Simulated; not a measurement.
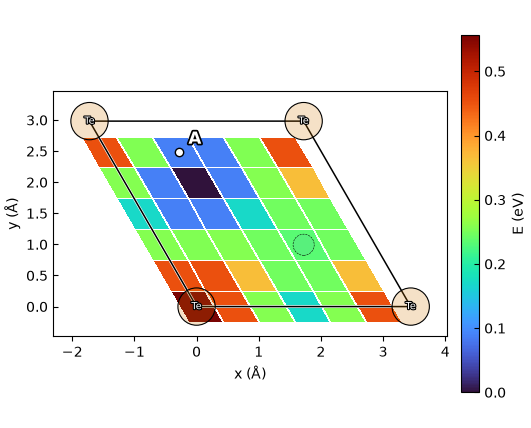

Cl on a two-dimensional sheet of Te₂Mo of the 1T type (3 atoms of substrate and one adsorbate in a 1 × 1 cell). Cl is moved over the surface cell; relaxed at each place: the height of the adsorbate's atoms; substrate rigid; the origin of the map has the adsorbate above Te2. Places are given modulo a cell vector. The map is drawn in real space over the plane of the surface. The grid has 6 × 6 points; 10 points were computed and 26 follow by symmetry. All energies are given in eV relative to the lowest grid point. The magnetic moment jumps between some neighbouring points. With one adsorbate in each 1 × 1 cell, its nearest image is 3.4 Å away, so neighbouring adsorbates interact. Computed with DFT PBE+D3(BJ), scalar-relativistic, plane waves, PAW. Settings: cutoff 420 eV, k-mesh 9×9×1, gaussian smearing 0.1 eV, spin-polarised.

The picture shows one coloured cell a grid point, labelled circles for the atoms of the top layer and small ones for the second layer, the outline of one cell of the plane, the point A.

Which way does the force act at A, and how strong is it?

A, at (2/6, 5/6) of the cell vectors, is not a stationary point. The computed force is 0.26 eV/Å in the plane, pointing down and right in the picture (components 0.15 and −0.22 eV/Å).

PAW datasets: the set soft_1.

Cost: a run of the calculation behind this (4 atoms in its input) took 4 min of wall time on 2 threads of AMD EPYC 9R45 (Zen 5). Command: `dft run input.yaml --threads 2 --pin off --max-ram 6144MiB --backend cpu --events-out ev --progress --plain --runs-dir out`. The host was shared with other jobs. The program was a development build.
